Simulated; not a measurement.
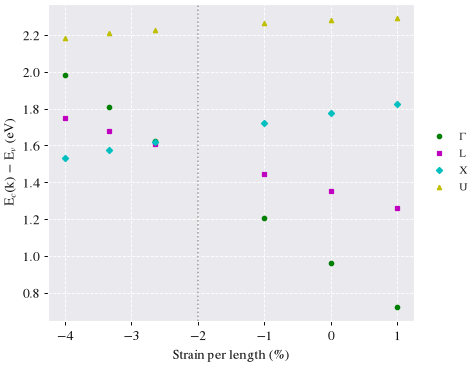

Lowest conduction level at each named k point, counted from the valence-band top at Γ. The names follow the standardised cell of this lattice; in reduced coordinates of the cell that was run, L is (0, 0, 0.5), X is (−0.5, −0.5, 0) and U is (−0.375, −0.375, 0.25). One run is left out (dotted line).

System: zincblende GaAs, space group F-43m (No. 216), 2 atoms in the primitive cell, relaxed with r2SCAN; unstrained, cubic a = 5.666 Å. All lengths are scaled by the strain listed; symmetry fixes the atoms. Points keep the names and reduced coordinates of the unstrained primitive cell. Level of theory: r2SCAN, built-in PAW set, no spin polarisation, no spin-orbit coupling, 8×8×8 k mesh, 500 eV cutoff.

```csv
strain,Γ (eV),L (eV),X (eV),U (eV)
−4 %,1.98,1.75,1.53,2.19
−3.34 %,1.81,1.68,1.57,2.21
−2.65 %,1.63,1.61,1.62,2.23
−1 %,1.21,1.45,1.72,2.27
0 %,0.96,1.35,1.78,2.28
+1 %,0.72,1.26,1.83,2.29
```

Question: Estimate the values at −2 %.

Answer: Fits through the other points give 1.47 eV at Γ, 1.55 eV at L, 1.65 eV at X and 2.24 eV at U (straight lines). The run itself gives 1.46, 1.54, 1.66 and 2.25 eV, within 0.01 eV of the estimates.

Spin-orbit coupling is left out, which matters for As. The PAW data sets were made with another functional. LDA, GGA and most meta-GGA functionals understate gaps.

Run times: 7 timed runs behind this (r2SCAN single point; inputs of 2 atoms) took 2 to 14 s of wall time each (median 2.4 s), on 2 to 4 threads of AMD EPYC 7R13 (Zen 3), where recorded. Launch command of the longest: `dft run input.yaml --threads 2 --pin off --max-ram 2211MiB --backend cpu --events-out ev --progress --plain --runs-dir out`. Some hosts were shared, and the program was a development build.
